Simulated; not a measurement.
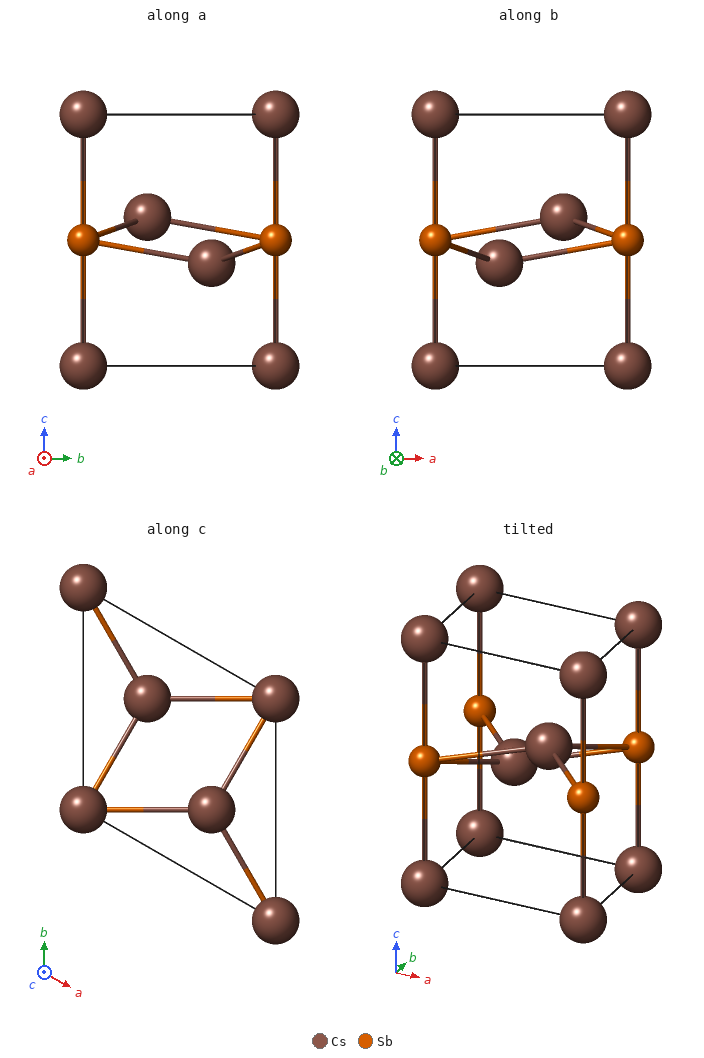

The image is a ball-and-stick drawing of a crystal, viewed along the a axis, along the b axis, along the c axis and slightly off an axis. The outline marks the conventional unit cell.

Lattice parameters: a = 6.7781 Å, b = 6.7781 Å, c = 7.6787 Å, α = 90.000°, β = 90.000°, γ = 120.000°.

> Transcribe the picture into a CIF in P1 with every atom of the cell, with free fractional coordinates to two decimals.

```cif
data_structure
_symmetry_space_group_name_H-M 'P 1'
_symmetry_Int_Tables_number 1
_cell_length_a 6.7781
_cell_length_b 6.7781
_cell_length_c 7.6787
_cell_angle_alpha 90.000
_cell_angle_beta 90.000
_cell_angle_gamma 120.000
_cell_volume 305.52
loop_
_atom_site_label
_atom_site_type_symbol
_atom_site_fract_x
_atom_site_fract_y
_atom_site_fract_z
_atom_site_occupancy
Cs1 Cs 0.6667 0.3333 0.59 1
Cs2 Cs 0.00 0.00 0.00 1
Cs3 Cs 0.3333 0.6667 0.41 1
Sb1 Sb 0.00 0.00 0.50 1
```

It goes back to a structure type filled with these elements by a generator (whether the compound takes this form wasn't checked). Earlier steps of the study may have refined or changed the cell and positions. It was set up as input for a calculation with the program.

Cost: the PBE phonon run behind this was stopped at its time limit after 24 min of wall time on one thread of Arm Neoverse V2, with a peak memory of 2.3 GiB. The command was `dft run input.yaml --threads 1 --pin off --max-ram 3072MiB --backend cpu --events-out ev --progress --plain --runs-dir out`. The host was shared, and the program was a development build.
